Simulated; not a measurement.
InSb (Cmcm, No. 63): the end point of a relaxation with DFT PBE, scalar-relativistic, plane waves, PAW; the starting structure was generated, so it need not be a known form of this composition.

```yaml
crystal:
  lattice:
    - [4.29217, 0.00000, 0.00000]
    - [0.00000, 13.30925, 0.00000]
    - [0.00000, 0.00000, 4.12099]
  atoms:
    - { symbol: In, position: [0.00000, 0.16756, 0.75000] }
    - { symbol: In, position: [0.50000, 0.33244, 0.25000] }
    - { symbol: Sb, position: [0.00000, 0.40143, 0.75000] }
    - { symbol: Sb, position: [0.50000, 0.09857, 0.25000] }
    - { symbol: In, position: [0.50000, 0.66756, 0.75000] }
    - { symbol: In, position: [0.00000, 0.83244, 0.25000] }
    - { symbol: Sb, position: [0.50000, 0.90143, 0.75000] }
    - { symbol: Sb, position: [0.00000, 0.59857, 0.25000] }
```

What will a HAADF-like image along [101] show? Simulated incoherent Z contrast: every atom adds Z^1.7 spread by a probe of 0.60 Å full width; channelling and multiple scattering are left out. Shot noise was added.

Answer. The columns repeat on a centred rectangular net of 2.97 × 13.31 Å (plane group c2mm). The brightest columns (by a small margin) hold 1 Sb per repeat; in falling brightness follow 1 In (about 95 %). Brightness is counted from the darkest point of the image. The closest visible columns (In and Sb) are 0.92 Å apart in projection. Along the beam the structure repeats every 5.95 Å (by the cell; the image doesn't show it).

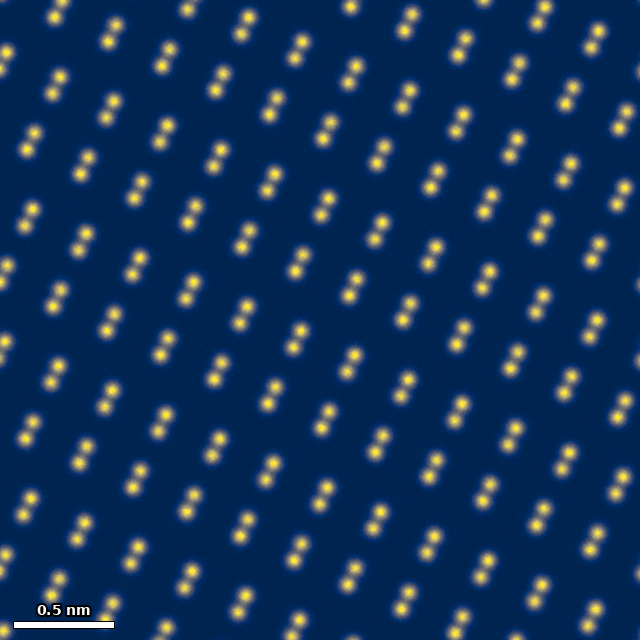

The simulated image.

Run time: the PBE cell relaxation behind this (4 atoms in its input) took 11 min on one thread (processor not recorded). The program was a development build.
